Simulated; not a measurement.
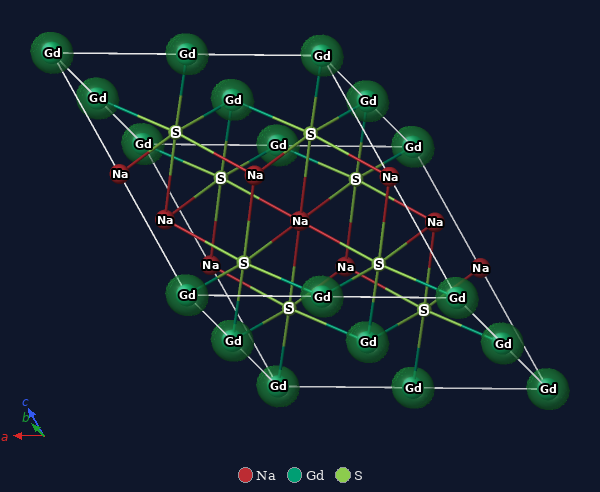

The picture shows: NaGdS2. Isosurfaces of the magnetisation density (up minus down) at +2 (green) and −2 e/Å³ (red), seen at an oblique angle. Sticks mark near contacts.

Space group R-3m; a generated structure, not necessarily the stable one; built by placing these elements on a known structure type; spin-polarised.

Theory: DFT PBE, scalar-relativistic, plane waves, PAW.

Question: Where is the spin, and how is it ordered?

Answer: The spin density sits on Gd: +6.9 μB (×4) in one cell of 16 atoms: parallel moments (a ferromagnetic arrangement) in this solution. The cell of the calculation (16 atoms) carries 28.0 μB of net spin moment. Only one sign reaches the isovalue.

Time and hardware: the PBE single point behind this (16 atoms in its input) took 6.1 s of wall time on 8 threads of Arm Neoverse V1, with a peak memory of 1.5 GiB. The host was shared with other jobs. The program was a development build.
